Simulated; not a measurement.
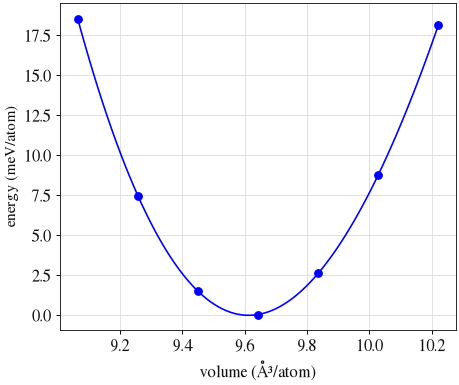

Plotted: energy against volume for CuO, space group P-6m2 (No. 187) (cell built by us, not taken from a database).

Starting cell:
```cif
data_structure
_symmetry_space_group_name_H-M 'P 1'
_symmetry_Int_Tables_number 1
_cell_length_a 2.8363
_cell_length_b 2.8363
_cell_length_c 2.7681
_cell_angle_alpha 90.000
_cell_angle_beta 90.000
_cell_angle_gamma 120.000
_cell_volume 19.29
loop_
_atom_site_label
_atom_site_type_symbol
_atom_site_fract_x
_atom_site_fract_y
_atom_site_fract_z
_atom_site_occupancy
Cu1 Cu 0.00000 0.00000 0.00000 1
O1 O 0.66667 0.33333 0.50000 1
```

Method: plane-wave DFT, no spin polarisation; energies at scaled volumes of the given cell, shape and fractions fixed, counted from the fit's minimum, third-order Birch-Murnaghan fit. Level: PBE.

- k mesh: 11×11×10
- occupations: Fermi–Dirac
- smearing width: 0.05 eV
- potentials: built-in PAW earlier set
- wave cutoff: 930 eV
- density cutoff: 4650 eV

From this curve and the settings, what does the calculation give for the pressure at the same points?

The pressure falls from 11.47 GPa at volume 9.06 Å³/atom to −9.00 GPa at 10.22 Å³/atom, and changes sign near 9.61 Å³/atom.

```json
{"volume (Å³/atom)": "9.06", "pressure (GPa)": "11.47"}
{"volume (Å³/atom)": "9.26", "pressure (GPa)": "7.00"}
{"volume (Å³/atom)": "9.45", "pressure (GPa)": "3.02"}
{"volume (Å³/atom)": "9.64", "pressure (GPa)": "-0.53"}
{"volume (Å³/atom)": "9.84", "pressure (GPa)": "-3.68"}
{"volume (Å³/atom)": "10.03", "pressure (GPa)": "-6.50"}
{"volume (Å³/atom)": "10.22", "pressure (GPa)": "-9.00"}
```

Note: the atomic fractions, and in a volume scan the shape, are frozen while scaling, which makes layered, chain and framework solids too stiff.

The PBE equation of state behind this (2 atoms in its input) took 42 s of wall time on 2 threads of Arm Neoverse V1. The host was shared, so the time is rough. The program was a development build.
